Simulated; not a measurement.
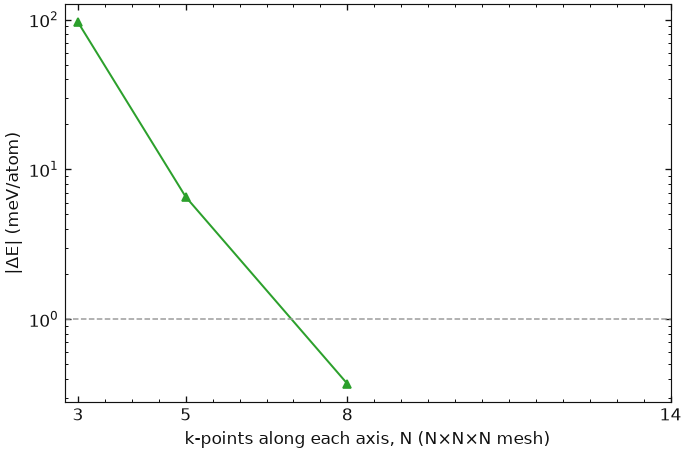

One cell, run at 4 values of the k-point mesh.
The run: CdSe (F-43m, 2 atoms in the cell), by the program, DFT, PBE, PAW with the program's default frozen-core files, scalar-relativistic; cutoff 420 eV, Fermi–Dirac smearing of 0.08 eV.
ΔE is the free energy less its value at the densest setting, 14×14×14.
Dashed lines or grey bands mark the tolerance: 1 meV/atom.

### What is enough for the free energy to 1 meV/atom?

The free energy is within 1 meV/atom of the densest setting's value from 8×8×8 on. It is off by 96 meV/atom at 3×3×3 and 6.6 meV/atom at 5×5×5 (always above it).

Timing: 4 timed runs behind this (inputs of 2 atoms) took 3.7 to 14 s of wall time each, on one thread (processor not recorded). The program was a development build.
